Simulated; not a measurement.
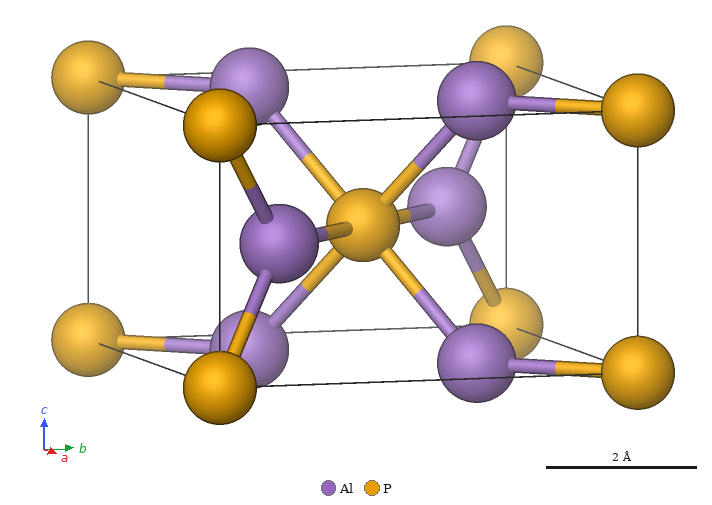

This ball-and-stick model is shown slightly off an axis. Thin lines show the conventional unit cell, with boundary atoms drawn in all their periodic places. Cell: a = 5.88 Å, b = 5.88 Å, c = 3.55 Å, α = 90.00°, β = 90.00°, γ = 90.00°.

Provenance: a structure type filled with these elements by a generator (whether the compound takes this form wasn't checked). Earlier steps of the study may have refined or changed the cell and positions. It went into a calculation with the program.

Q: Describe the crystal.

A: The compound is Al2P. The structure has P4_2/mnm (No. 136) symmetry and a primitive tetragonal lattice. In the cell are 4 Al, 2 P, which makes 2 formula units. Every Al atom has three P at about 2.4 Å as neighbours. P bonds to six Al in an octahedral arrangement at about 2.4 Å. The bonds build a three-dimensional framework.

Electronic-structure method: DFT PBE, scalar-relativistic, plane waves, PAW. Parameters: E_cut = 420 eV, a 6×6×12 k-point grid, Gaussian smearing of 0.1 eV, no spin polarisation.

Q: How large a gap does the method give, if there is one?

A: No gap: in this calculation bands cross the Fermi level.

Q: State the Bader charges by element.

A: Al +1.28 e; P -2.56 e.

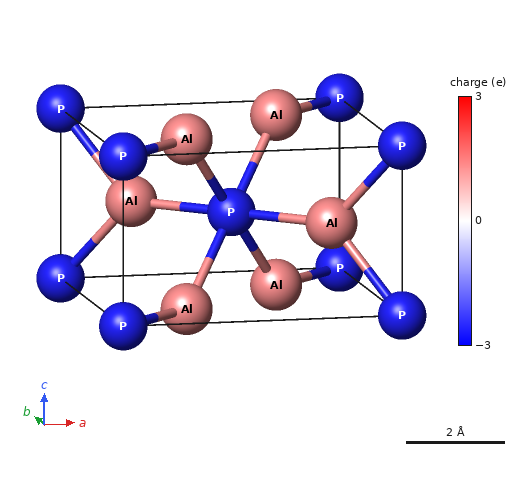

The atoms coloured by those charges. The run's cell of 6 atoms is drawn.

Q: Has the structure come to rest?

A: Yes. All forces vanish to within 0.01 eV/Å. The pressure is 0.0 GPa, close to zero.

Time and hardware: the PBE single point behind this (6 atoms in its input) took 88 s on one thread of Arm Neoverse V1, with a peak memory of 0.5 GiB. The command was `dft run input.yaml --threads 1 --pin off --max-ram 2048MiB --backend cpu --events-out ev --progress --plain --runs-dir out`. The host was shared, and the program was a development build.
